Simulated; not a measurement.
# Run report: GaAs, geometry relaxation

System: GaAs (2 atoms in the cell).
Method: DFT PBEsol, scalar-relativistic, plane waves, PAW, no spin polarisation.

The structure was built on a prototype by a generator; it need not be a known phase. Figures and captions count atoms from 1; the log counts them from 0 in places.

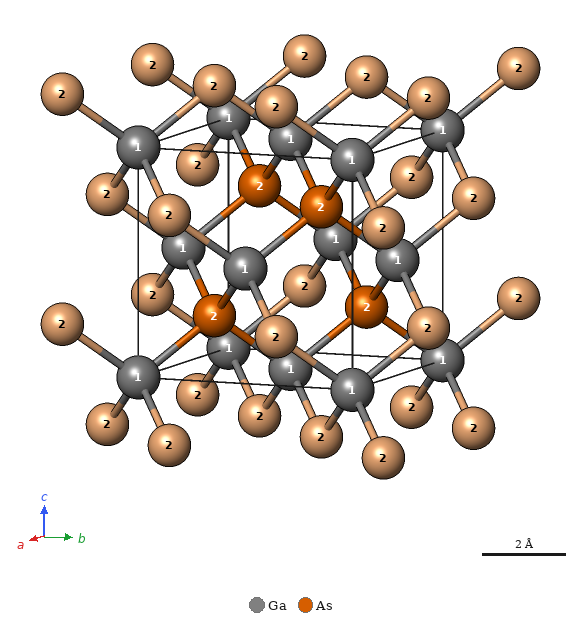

Figure 1. The starting structure (ball-and-stick view of the cell 4 times as large as that of the calculation, set on its symmetry axes, seen slightly off an axis; neighbours outside the cell are drawn fainter; atoms are numbered from 1 in the order of the input). Near neighbours in the crystal (not all of them lie inside the picture): Ga has 4 As at 2.45 Å; As has 4 Ga at 2.45 Å.

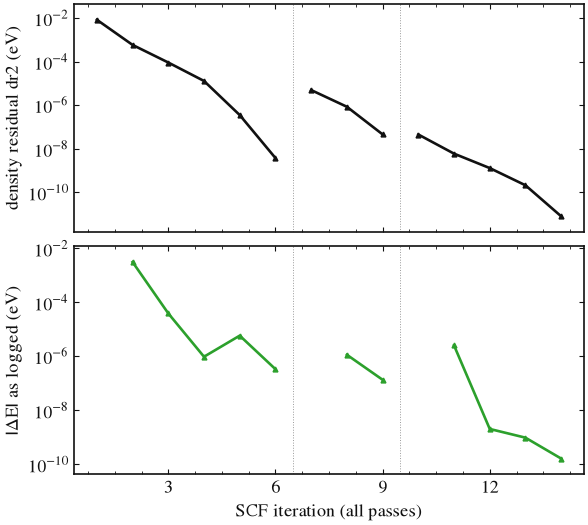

Figure 2. Convergence of the self-consistent field: density residual dr2 and size of the energy change against the SCF iteration. The dotted lines part the SCF passes of the relaxation: geometry steps, rejected trials and re-solves on a re-selected basis. The passes take 6, 3 and 5 iterations.

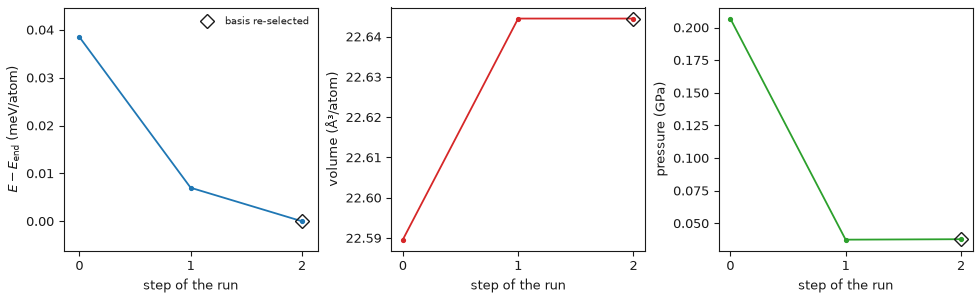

Figure 3. Progress of the relaxation, step by step (the first geometry is step 0 here and step 1 in the log). The atoms keep their places relative to the cell (all moves are under 0.005 Å). The volume changes by +0.2 %, with a = b = c 5.654 → 5.658 Å (+0.1 %). The space group stays F-43m (No. 216). Over 1 geometry step the energy falls by next to nothing (0.0 meV per atom). All forces vanish by symmetry, so only the cell relaxes. The pressure goes from 0.21 to 0.04 GPa. A last SCF at the same geometry on a re-selected plane-wave basis shifts the energy by next to nothing (0.0 meV per atom).

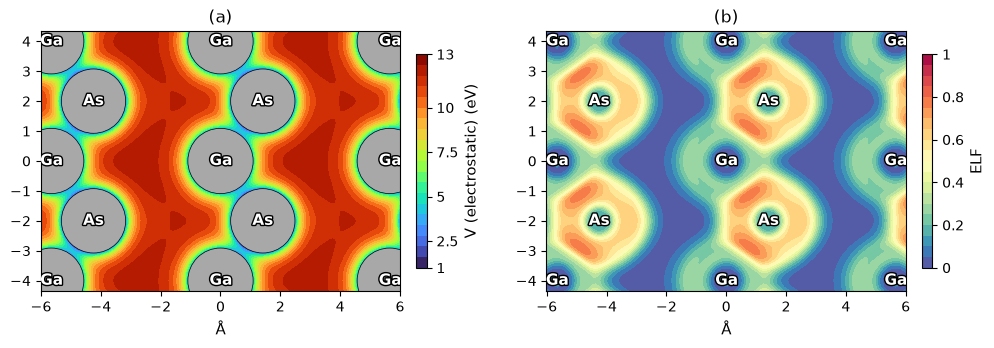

Figure 4. (a) electrostatic potential energy of an electron; (b) ELF on the (101) plane of the conventional cell. Grey discs, where drawn, cover atomic cores. Atoms in the plane: Ga and As. The strong features right at Ga lie inside the PAW spheres (semicore, d or f shells) and say nothing about bonding. Outside the cores the potential energy rises away from the atoms and is highest about 2.4 Å from the nearest atoms; outside the discs it spans about 11 eV, and its zero is arbitrary. In a PAW calculation such maps are meaningful between the atoms, not at the nuclei.

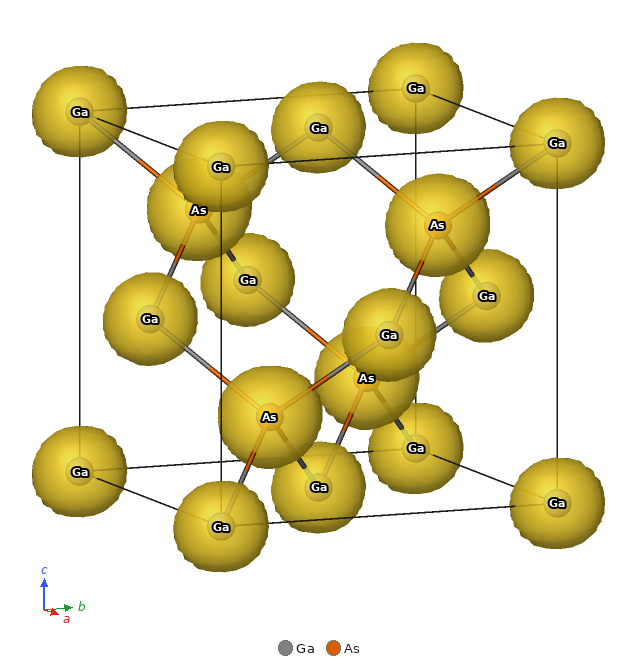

Figure 5. Isosurface of the valence charge density (pseudo) at 1 e/Å³ (yellow), seen slightly off an axis. Sticks mark near contacts. The outline is the cell set on symmetry axes. At this value the density breaks into separate islands; it holds about 70 % of the electrons treated as valence (semicore included). It is pinched off along the Ga–As (2.45 Å) contacts. On the grid the lowest density along these lines, outside the cores, is 0.48 e/Å³ (Ga–As, 2.45 Å).

These pictures come from the run below.

### The input
```yaml
crystal:
  lattice:
    - [0.0, 2.82685, 2.82685]
    - [2.82685, 0.0, 2.82685]
    - [2.82685, 2.82685, 0.0]
  atoms:
    - { symbol: Ga, position: [0.0, 0.0, 0.0] }
    - { symbol: As, position: [0.25, 0.25, 0.25] }
basis:
  ecutwfc: 420
kpoints:
  mp_grid: { grid: [12, 12, 12] }
hamiltonian:
  xc: pbesol
scf:
  occupations: { method: gaussian, width: 0.02 }
output:
  forces: true
  stress: true
  eigenvalues: true
  write_density: true
  write_potential: true
  elf: true
  volumetric_format: npy
relax:
  adjacent_minimum: "off"
  f_tol: 0.005
  max_steps: 80
  cell: { stress_tol: 0.05 }
```

Launched with:
```bash
dft run input.yaml --threads 2 --pin off --max-ram 5120MiB --backend cpu --events-out ev --progress --plain --runs-dir out
```

### Output
```
Engine: dft, x86_64-unknown-linux-gnu
Pseudopotentials: kind: paw
Pseudopotential: Ga, paw, valence charge 13, recommended cutoff 420 eV (normal), Ga.paw
Pseudopotential: As, paw, valence charge 15, recommended cutoff 420 eV (normal), As.paw
Functional definition: PBEsol
  exchange = pbesol_x
  correlation = pbesol_c
Crystal: 2 atoms, lattice volume = 45.179 Å³
Basis set: ecut = 420 eV, 893 PW (Γ), exchange–correlation on 54×54×54 points (8 copies of the dense FFT grid, shifted against one another)
Bands: 18, of which v1, the nominal top of the filled ones, is band 14 counted from 1 (13 counted from 0)
Symmetry: 24 space group operations
Space group: F-43m (ITA 216), of the structure as read, at distance tolerance 3.6e-5 Å
k-points: 72 of 1728 (time reversal used)
Non-local potential: Ga, projectors of the file, l = 0: 2, l = 1: 2, l = 2: 3, l = 3: 1
Non-local potential: As, projectors of the file, l = 0: 2, l = 1: 2, l = 2: 3, l = 3: 1
PAW form: soft (Blöchl's): semilocal exchange-correlation on the pseudo side does not see the compensation charge
PAW frozen core: Ga, regenerated for the run's functional, and the local potential with it (the file was generated under x = pbe(κ = 0.804, μ = 0.2195149727645171), c = pbe(β = 0.06672455060314922))
PAW frozen core: As, regenerated for the run's functional, and the local potential with it (the file was generated under x = pbe(κ = 0.804, μ = 0.2195149727645171), c = pbe(β = 0.06672455060314922))
PAW one-centre angular grid: Ga, 590 points (default); XC on 64 Gauss nodes
PAW one-centre angular grid: As, 590 points (default); XC on 64 Gauss nodes
Initial density: superposition of atomic densities (neutral atoms: chi_scale 0, normalization atom), corrected by the library's trained network
Initial wavefunctions: pseudopotential atomic-orbital guess
Functional: x = pbesol(κ = 0.804, μ = 0.12345679012345678), c = pbesol(β = 0.046)
SCF iter   1: F=—  HF=-8556.862905 eV  |F-HF|=—  |Δ(HF+E_count)|=         —  Δρ=3.41e-3  dr2=8.35e-3  ethr=1.77e-3  ⟨swp⟩=6.0  Hψ=6077  notcnv=0
preconditioner: auto → none  [insulator: Δε(μ)=0.429 eV  Ē_g=15.399 eV  σ=0.020 eV  W_gap=1.00  n_scr=14 (ndim 8)  ℏωp=23.4 eV  f_vac=0.086  D(μ)=0.00/eV (n_scr^D=0)  ε∞_Penn≈3.3]
SCF iter   2: F=—  HF=-8556.859784 eV  |F-HF|=—  |Δ(HF+E_count)|=   3.12e-3  Δρ=1.19e-3  dr2=5.84e-4  ethr=2.98e-5  ⟨swp⟩=2.2  Hψ=2513  notcnv=0
SCF iter   3: F=—  HF=-8556.859823 eV  |F-HF|=—  |Δ(HF+E_count)|=   3.89e-5  Δρ=4.43e-4  dr2=9.07e-5  ethr=2.09e-6  ⟨swp⟩=2.0  Hψ=2160  notcnv=0
SCF iter   4: F=—  HF=-8556.859824 eV  |F-HF|=—  |Δ(HF+E_count)|=   9.64e-7  Δρ=2.16e-4  dr2=1.29e-5  ethr=3.24e-7  ⟨swp⟩=2.0  Hψ=1944  notcnv=0
SCF iter   5: F=—  HF=-8556.859829 eV  |F-HF|=—  |Δ(HF+E_count)|=   5.83e-6  Δρ=3.71e-5  dr2=3.51e-7  ethr=4.61e-8  ⟨swp⟩=2.0  Hψ=1944  notcnv=0
SCF iter   6: F=-8556.859830 eV  HF=-8556.859830 eV  |F-HF|=7.09e-11  |Δ(HF+E_count)|=   3.34e-7  Δρ=3.48e-6  dr2=3.73e-9  ethr=3.57e-10  ⟨swp⟩=8.9  Hψ=8397  notcnv=0
SCF 1 converged in 6 iterations: F = -8556.859830 eV  dr2 = 3.73e-9
  greatest PAW one-centre occupation: 0.999 electrons in one spin orbital (limit 2), on the As atom at site 1 (counted from 0), in its partial waves of l = 2
relax step   1: F+E_penalty+E_count = -8556.85982983 eV  Δ(F+E_penalty+E_count) = +0.000e0 eV  max|allowed force component| = 1.110e-16 eV/Å  Δτ_max = 0.0000 Å  P = +0.207 GPa  Ω = 45.179 Å³  (6 SCF iters, dr2 threshold 1.00e-7 eV, accepted)
Crystal: 2 atoms, lattice volume = 45.289 Å³
Initial density: handed on by an earlier stage of this run
Initial wavefunctions: those handed on with the density
iter 1 solved again at ethr=1.83e-8 eV; its pass at ethr=3.10e-3 eV (dr2=5.12e-6 eV) is discarded
SCF iter   1: F=—  HF=-8556.859894 eV  |F-HF|=—  |Δ(HF+E_count)|=         —  Δρ=9.26e-5  dr2=4.93e-6  ethr=1.83e-8  ⟨swp⟩=2.0  Hψ=7127  notcnv=0
preconditioner: auto → none  [insulator: Δε(μ)=0.424 eV  Ē_g=15.407 eV  σ=0.020 eV  W_gap=1.00  n_scr=14 (ndim 8)  ℏωp=23.4 eV  f_vac=0.071  D(μ)=0.00/eV (n_scr^D=0)  ε∞_Penn≈3.3]
SCF iter   2: F=—  HF=-8556.859893 eV  |F-HF|=—  |Δ(HF+E_count)|=   1.14e-6  Δρ=4.31e-5  dr2=8.44e-7  ethr=1.76e-8  ⟨swp⟩=2.0  Hψ=1459  notcnv=0
SCF iter   3: F=-8556.859893 eV  HF=-8556.859893 eV  |F-HF|=4.95e-8  |Δ(HF+E_count)|=   1.35e-7  Δρ=8.41e-6  dr2=4.55e-8  ethr=3.82e-10  ⟨swp⟩=5.8  Hψ=8178  notcnv=0
SCF 2 converged in 3 iterations: F = -8556.859893 eV  dr2 = 4.55e-8
relax step   2: F+E_penalty+E_count = -8556.85989293 eV  Δ(F+E_penalty+E_count) = -6.310e-5 eV  max|allowed force component| = 3.180e-17 eV/Å  Δτ_max = 0.0000 Å  P = +0.037 GPa  Ω = 45.289 Å³  energy of the carried Pulay correction = -2.046e-5 eV  (3 SCF iters, dr2 threshold 1.07e-7 eV, accepted)
Initial wavefunctions: pseudopotential atomic-orbital guess (no wavefunctions were taken with the density)
iter 1 solved again at ethr=2.93e-7 eV; its pass at ethr=3.10e-3 eV (dr2=8.19e-5 eV) is discarded
SCF iter   1: F=—  HF=-8556.859909 eV  |F-HF|=—  |Δ(HF+E_count)|=         —  Δρ=8.21e-6  dr2=4.49e-8  ethr=2.93e-7  ⟨swp⟩=3.0  Hψ=9135  notcnv=0
eigensolver tolerance schedule: the retry pair's looser diagonalisation over-reported the residual by 1821.83 of it (diagonalisation noise at 0.21 of the residual, at the tolerance the schedule requests for it); recorded, not acted on — ethr = c·dr2/N_el stays at c = 1.0e-1
preconditioner: auto → none  [insulator: Δε(μ)=0.424 eV  Ē_g=15.408 eV  σ=0.020 eV  W_gap=1.00  n_scr=14 (ndim 8)  ℏωp=23.4 eV  f_vac=0.071  D(μ)=0.00/eV (n_scr^D=0)  ε∞_Penn≈3.3]
SCF iter   2: F=—  HF=-8556.859907 eV  |F-HF|=—  |Δ(HF+E_count)|=   2.53e-6  Δρ=4.37e-6  dr2=5.93e-9  ethr=1.61e-10  ⟨swp⟩=2.0  Hψ=2304  notcnv=0
SCF iter   3: F=—  HF=-8556.859907 eV  |F-HF|=—  |Δ(HF+E_count)|=   2.03e-9  Δρ=1.96e-6  dr2=1.29e-9  ethr=2.12e-11  ⟨swp⟩=2.7  Hψ=2162  notcnv=0
SCF iter   4: F=—  HF=-8556.859907 eV  |F-HF|=—  |Δ(HF+E_count)|=  9.64e-10  Δρ=8.07e-7  dr2=2.09e-10  ethr=4.62e-12  ⟨swp⟩=1.9  Hψ=1411  notcnv=0
SCF iter   5: F=-8556.859907 eV  HF=-8556.859907 eV  |F-HF|=5.46e-12  |Δ(HF+E_count)|=  1.62e-10  Δρ=1.52e-7  dr2=7.86e-12  ethr=1.00e-12  ⟨swp⟩=4.1  Hψ=5985  notcnv=0
SCF 3 converged in 5 iterations: F = -8556.859907 eV  dr2 = 7.86e-12
relax step   3: F+E_penalty+E_count = -8556.85990689 eV  Δ(F+E_penalty+E_count) = -1.396e-5 eV  max|allowed force component| = 3.296e-17 eV/Å  Δτ_max = 0.0000 Å  P = +0.038 GPa  Ω = 45.289 Å³  stress off target by 3.78e-2 GPa  SCF on the basis re-selected at this cell (its energy is not comparable with the rows above)  (5 SCF iters)
basis re-selected at this cell: Δ(F+E_penalty+E_count) = -1.396e-5 eV, ΔP = +0.000 GPa vs the last step (what re-selecting the basis moved, of the pressure what is left beyond the Pulay correction that the steps carried, after the strain that the cell walked since its last selection, with what the two solves' SCF thresholds leave and, on support functions, any second-order correction that the steps lacked; it is no measure of the basis error at this ecutwfc). This SCF's stress stands 3.78e-2 GPa from its target on what of the cell is left free (relax.cell.stress_tol is 5.00e-2 GPa) and its largest allowed force component is 3.30e-17 eV/Å (relax.f_tol is 5.00e-3 eV/Å): within both
SCF converged after 5 iterations
Free energy (F): -8556.859907 eV
Harris-Foulkes:  -8556.859907 eV  (|F-HF|=5.46e-12)
Internal energy: -8556.859907 eV  (E = F + TS)
E sigma→0 (E₀):  -8556.859907 eV
Fermi energy:    8.228663 eV
--- Per-component energies (eV) ---
  E_band       = -317.043356
  E_kinetic    = 219.353091
  E_local      = -3922.339793  (includes V_loc(G=0)·N_el)
  E_nonlocal   = -242.313989
  E_hartree    = 1973.097153
  E_xc         = -147.232926
  E_vxc        = -137.416979  (∫ρ·V_xc dr)
  E_paw        = -3742.707000  (= ΣΔE_a)
  E_vpaw       = -180.519841  (= ΣTr[D̂ρ^β])
  E_aug_tail   = -0.000137  (compensation charges beyond the density's cutoff)
  E_ewald      = -2696.545712
  E_core_change = 1.829407  (= ΣΔE_core)
  E_smearing   = -0.000000  (= −TS)
  E_closure    = -0.000000  (closes the sum)
  Σ components = -8556.859907   (vs F -8556.859907, Δ=0.00e0)
--- Forces (eV/Å), atoms counted from 1 ---
  atom   1  Ga     0.00000000    -0.00000000    -0.00000000
  atom   2  As    -0.00000000    -0.00000000     0.00000000
  max |Σ_I F_I| component: 6.36e-17 eV/Å
--- Stress (GPa, compression-positive) ---
        0.037821      -0.000000      -0.000000
       -0.000000       0.037821       0.000000
       -0.000000       0.000000       0.037821
  P = ⅓ Tr σ = 0.0378 GPa (0.378 kbar)
--- Band table (eV; the first three rows and the last of 72) ---
  k-point 0: bands = ["-27.1516", "-27.1516", "-27.1516", "-27.1417", "-27.1417", "-6.7617", "-6.7617", "-6.7617", "-6.6829", "-6.6829", "-4.7189", "8.0160", "8.0160", "8.0160", "8.4403", "11.7168", "11.7168", "11.7168"]
  k-point 1: bands = ["-27.1516", "-27.1515", "-27.1515", "-27.1417", "-27.1417", "-6.7681", "-6.7600", "-6.7600", "-6.6830", "-6.6830", "-4.6369", "6.7747", "7.9022", "7.9022", "9.3098", "11.8575", "11.8859", "11.8859"]
  k-point 2: bands = ["-27.1515", "-27.1514", "-27.1514", "-27.1417", "-27.1417", "-6.7847", "-6.7557", "-6.7557", "-6.6831", "-6.6831", "-4.3983", "5.2796", "7.6348", "7.6348", "9.5828", "12.2635", "12.2635", "12.6255"]
  k-point 71: bands = ["-27.1513", "-27.1509", "-27.1498", "-27.1418", "-27.1411", "-6.8617", "-6.7303", "-6.7175", "-6.6937", "-6.6793", "-2.1603", "1.3805", "4.4602", "4.6521", "12.5996", "12.6456", "13.3552", "13.9682"]
--- Relaxed structure (2 steps of the walk, 2 accepted, 1 SCFs on fresh bases) ---
  F+E_penalty+E_count = -8556.85990689 eV   max|allowed force component| = 3.296e-17 eV/Å   (the final SCF, on the basis selected at the relaxed cell)
  cell:  # Å, volume = 45.2889 Å³
    - [-3.630452573438107e-34, 2.8291375183894023, 2.8291375183894023]
    - [2.8291375183894023, 1.3693812338406898e-33, 2.8291375183894023]
    - [2.8291375183894023, 2.8291375183894023, 3.1591306603952654e-33]
  atoms:
    - { symbol: Ga, position: [-5.7342661850679146e-34, 5.563941446897581e-34, 5.3368417960038015e-34] }
    - { symbol: As, position: [0.25, 0.25, 0.25] }
```

### Trajectory as extended XYZ (Å, eV, eV/Å), 3 frames, from step=1 to step=3
```
2
Lattice="0.0000 2.8268 2.8268 2.8268 0.0000 2.8268 2.8268 2.8268 0.0000" Properties=species:S:1:pos:R:3:forces:R:3 step=1 energy=-8556.85983 pressure_GPa=0.21
Ga    0.0000    0.0000    0.0000    0.0000   0.0000   0.0000
As    1.4134    1.4134    1.4134    0.0000   0.0000   0.0000
2
Lattice="0.0000 2.8291 2.8291 2.8291 0.0000 2.8291 2.8291 2.8291 0.0000" Properties=species:S:1:pos:R:3:forces:R:3 step=2 energy=-8556.85989 pressure_GPa=0.04
Ga    0.0000    0.0000    0.0000    0.0000   0.0000   0.0000
As    1.4146    1.4146    1.4146    0.0000   0.0000   0.0000
2
Lattice="0.0000 2.8291 2.8291 2.8291 0.0000 2.8291 2.8291 2.8291 0.0000" Properties=species:S:1:pos:R:3:forces:R:3 step=3 energy=-8556.85991 pressure_GPa=0.04
Ga    0.0000    0.0000    0.0000    0.0000   0.0000   0.0000
As    1.4146    1.4146    1.4146    0.0000   0.0000   0.0000
```

### Results in brief

```csv
quantity,value
outcome,converged
space group (tolerance 0.01 Å),F-43m (216)
electrons treated,28
free energy,−8556.8599 eV
Fermi energy,8.229 eV
gap on the k-point mesh,0.42 eV
pressure,0.04 GPa
final volume,45.29 Å³
largest force (length of the vector) at the end,under 0.001 eV/Å
final cell,"a = 4.001 Å, b = 4.001 Å, c = 4.001 Å, α = 60.00°, β = 60.00°, γ = 60.00°"
hardware,"2 threads of Intel Xeon @ 2.90GHz (Ice Lake), 64 GiB of memory available, shared host"
wall time,9.7 s (CPU time 19 s)
peak memory,0.43 GiB
```
